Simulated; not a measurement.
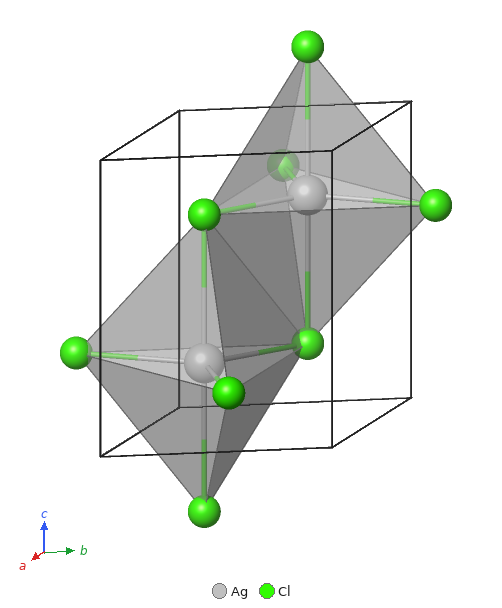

Polyhedral drawing of the structure, looking slightly off an axis. The parallelepiped is the unit cell. A few atoms beyond the faces are included.

AgCl, a = 4.475 Å, b = 4.475 Å, c = 5.789 Å, α = 90.00°, β = 90.00°, γ = 120.00°. Within 0.01 Å the space group is P6_3/mmc (No. 194), primitive hexagonal. It goes back to a structure type filled with these elements by a generator (whether the compound takes this form wasn't checked). The cell was then strained or its atoms displaced on purpose. The program was used for an electronic-structure calculation on it.

This one geometry was computed with an electronic-structure code (DFT, plane waves, PAW) at three levels of theory: r2SCAN, PBE and HSE06. It was relaxed with r2SCAN and then strained.

How does the band gap change with the level of theory?

PBE: a gap of 1.34 eV, direct; r2SCAN: a gap of 1.77 eV, direct; HSE06: a gap of 2.81 eV, direct.

Collect the results in a table.

| level | cutoff (eV) | k-mesh of the run's cell | gap (eV) | pressure (GPa) |
| --- | --- | --- | --- | --- |
| r2SCAN | 500 | 6×6×4 | 1.77 | 0.4 |
| PBE | 420 | 6×6×4 | 1.34 | 1.7 |
| HSE06 | 420 | 6×6×4 | 2.81 | 1.5 |

Gaps are taken on the k-mesh, the band path or extra points of each run.

Wall-clock times with 4 atoms in the input: PBE single point, 1.9 s; r2SCAN single point, 4.5 s; HSE06 single point, 67 s. They ran on 4 threads of Arm Neoverse V2. The times give a sense of scale, and aren't a controlled comparison. The hosts were shared, so the times are rough. The program was a development build.
